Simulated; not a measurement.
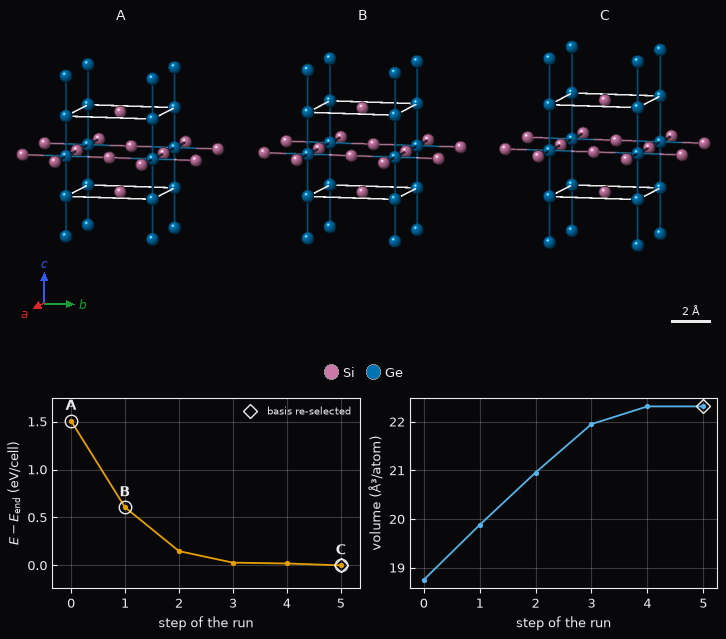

Frames of a relaxation of crystalline Si$_{3}$Ge$_{2}$ (a generated structure, set up in P4/mmm) (coarse preliminary run), marked on the history of the run. The picture is a ball-and-stick view of the cell of the calculation, seen slightly off an axis.

All numbers below come from DFT PBE, scalar-relativistic, plane waves, PAW. (plane-wave cutoff 420 eV; k-point mesh 4 × 4 × 4; occupations gaussian; smearing width 0.1 eV; no spin polarisation; cell and atoms relaxed; force threshold 0.04 eV/Å; at most 70 steps)

> What happens along the run?

Over 4 accepted moves (5 points after the start) the energy falls by 1.507 eV per cell of the calculation. All forces vanish by symmetry, so only the cell relaxes. Pressure: 15.51 GPa at the start and 0.17 GPa at the end. The SCF was repeated once at an unchanged geometry on a basis and grid sized afresh for the cell, which shifted the energy by 19.4 meV per cell of the calculation at most. The atoms keep their places relative to the cell (all moves are under 0.005 Å). Cell: a = b 4.696 → 4.787 Å (+1.9 %), c 4.251 → 4.869 Å (+14.5 %). Volume +19.0 %. Near-neighbour distances that change, for instance: Ge–Ge 2.126 → 2.435 Å, Ge–Si 2.348 → 2.393 Å. The space group stays P4/mmm (No. 123). The run took 19 s on 1 thread of Intel(R) Xeon(R) Platinum 8259CL CPU @ 2.50GHz (Skylake/Cascade Lake), on a shared host, peak memory 0.43 GiB. Energy changes below include the shifts from bases selected anew. From step 0 to 1: volume +6.0 %, energy −0.902 eV per cell of the calculation. From step 1 to 5: volume +12.2 %, energy −0.606 eV per cell of the calculation.
